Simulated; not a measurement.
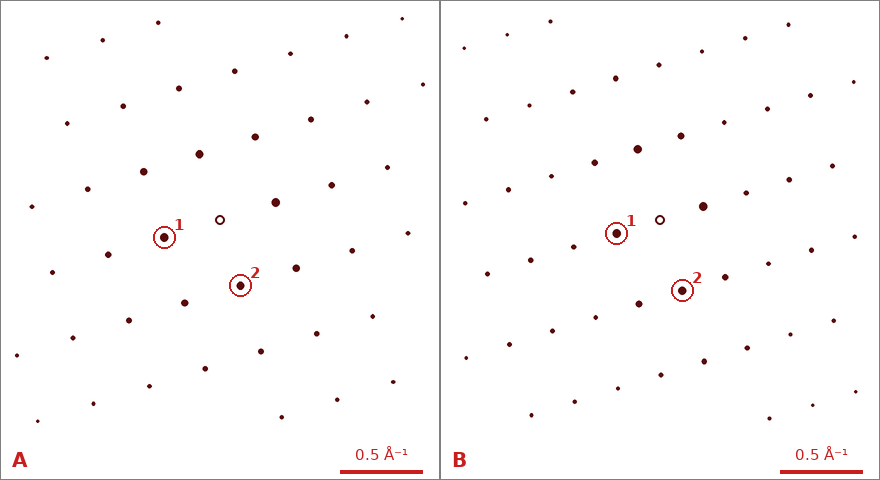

Kinematic electron diffraction patterns (200 kV, B = 0.5 Å², same scale) along [1-10] of the run's own cell, for the start and the end of one relaxation of YbS with DFT PBE, scalar-relativistic, plane waves, PAW. k mesh 10×10×6. The start is a generated model structure, and the relaxation ends in the nearest stationary point of its symmetry, not necessarily the ground state. Spot 1 is 0 0 -2 and spot 2 is 1 1 0 in both.

Start structure:

```
Yb S
1.0
     4.40119    0.00000    0.00000
    -2.20060    3.81155    0.00000
     0.00000    0.00000    7.20814
Yb S
2 2
Direct
  0.66667 0.33333 0.00000
  0.33333 0.66667 0.50000
  0.66667 0.33333 0.62520
  0.33333 0.66667 0.12520
```

Which pattern belongs to the start structure, and which to the relaxed one?

B is the start: its cell gives d(1) = 3.604 Å, d(2) = 2.201 Å and an angle of 90.0°. A is the relaxed structure, with d(1) = 2.786 Å (-22.7 %), d(2) = 2.368 Å (+7.6 %) and 90.0°.

Name reflections whose intensity changes strongly on relaxation.

0 0 4 goes from 10 to 26 % of the strongest spot; 1 1 -4 goes from 7.2 to 18 % of the strongest spot.

What did the relaxation do to the structure and the energy?

The volume changed by -10.5 % to 27.06 Å³ an atom; with the mean shift removed, the atoms moved by up to 0.35 Å relative to the cell; the space group went from P6_3mc (No. 186) to P6_3/mmc (No. 194); the free energy fell by 140 meV an atom. Relaxed cell: a = 4.737 Å, b = 4.737 Å, c = 5.572 Å, α = 90.00°, β = 90.00°, γ = 120.00°.

Timing: the PBE cell relaxation behind this (4 atoms in its input) took 3 min (wall time) on 2 threads of Arm Neoverse V2, with a peak memory of 0.48 GiB. The command was `dft run input.yaml --threads 2 --pin off --max-ram 2662MiB --backend cpu --events-out ev --progress --plain --runs-dir out`. The host was shared, and the program was a development build.
